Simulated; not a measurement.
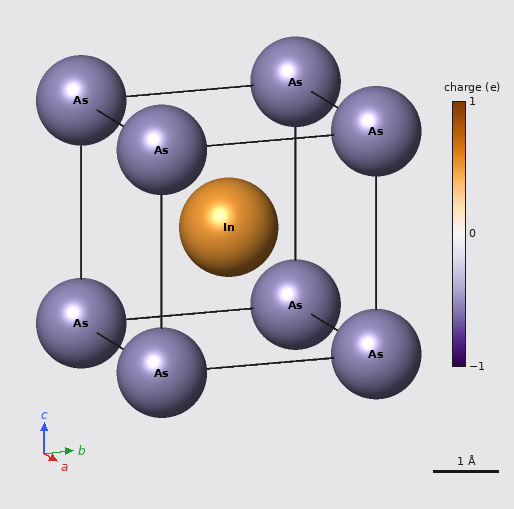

Crystal structure, spheres-only style, seen slightly off an axis. One simulation cell is framed, with atoms on its boundary repeated. The atoms of this InAs cell are coloured by their Bader charge.

Setup: DFT PBE, scalar-relativistic, plane waves, PAW; plane waves to 420 eV, 16×16×16 k-mesh, Gaussian smearing of 0.1 eV, no spin polarisation.

**Who donates electrons here and who accepts them?**

Most positive: In; most negative: As. Charges: about In +0.5 e; As -0.5 e.

Origin of the cell: a structure type filled with these elements by a generator (whether the compound takes this form wasn't checked). Earlier steps of the study may have refined or changed the cell and positions. A calculation with the program used it as input.

Time and hardware: the PBE single point behind this (2 atoms in its input) took 25 s on one thread of Arm Neoverse V1, with a peak memory of 0.43 GiB. The host was shared with other jobs. The program was a development build.
